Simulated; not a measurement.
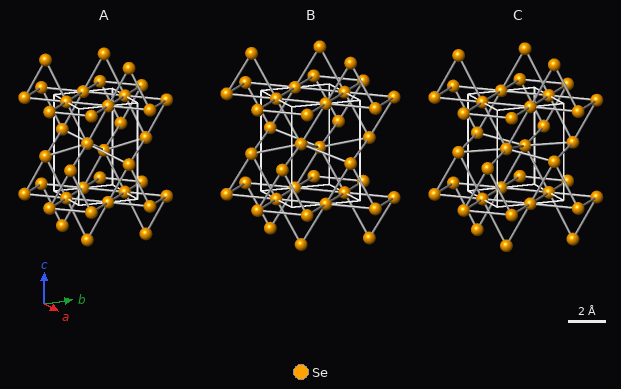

3 geometries from one relaxation of a crystal of Se (a generated structure, set up in Cmme) (coarse preliminary run), in shuffled order. Style: ball-and-stick. Shown: the cell of the calculation, slightly off an axis.

Theory: DFT PBE, scalar-relativistic, plane waves, PAW. (plane-wave cutoff 420 eV; k-point mesh 6 × 6 × 4; occupations gaussian; smearing width 0.1 eV; no spin polarisation; cell and atoms relaxed; force threshold 0.04 eV/Å; at most 70 steps)

Put them in the order of the run, from the start to the converged end.

A, C, B. They are steps 0, 3, 9, at +763 meV per atom, +39.1 meV per atom relative to the last. The energy falls by 763 meV per atom in 7 accepted moves (9 points after the start). The largest force component goes from 0.99 to 0.034 eV/Å. The pressure goes from 46.99 to 0.26 GPa. The SCF was repeated twice at an unchanged geometry on a basis and grid sized afresh for the cell, which shifted the energy by 3.5 meV per atom at most. The largest moves relative to the cell, 0.084 Å, are those of Se atoms. Cell: a = b 3.470 → 3.994 Å (+15.1 %), c 5.416 → 5.646 Å (+4.2 %), γ 90.0° → 86.5°. Volume +37.9 %. Some distances before and after: Se–Se 2.453 → 2.909 Å, Se–Se 2.630 → 3.023 Å, Se–Se 2.454 → 2.737 Å, Se–Se 2.548 → 2.817 Å. Bond angles that change, for instance: Se–Se–Se 137.7° → 146.6°, Se–Se–Se 57.5° → 62.2°, Se–Se–Se 108.4° → 104.3°. The space group stays Cmme (No. 67).

Cost: the PBE cell relaxation behind this (4 atoms in its input) took 69 s of wall time on one thread of Arm Neoverse V1, with a peak memory of 0.39 GiB. The command was `dft run input.yaml --threads 1 --pin off --max-ram 2560MiB --backend cpu --events-out ev --progress --plain --runs-dir out`. The host was shared with other jobs. The program was a development build.
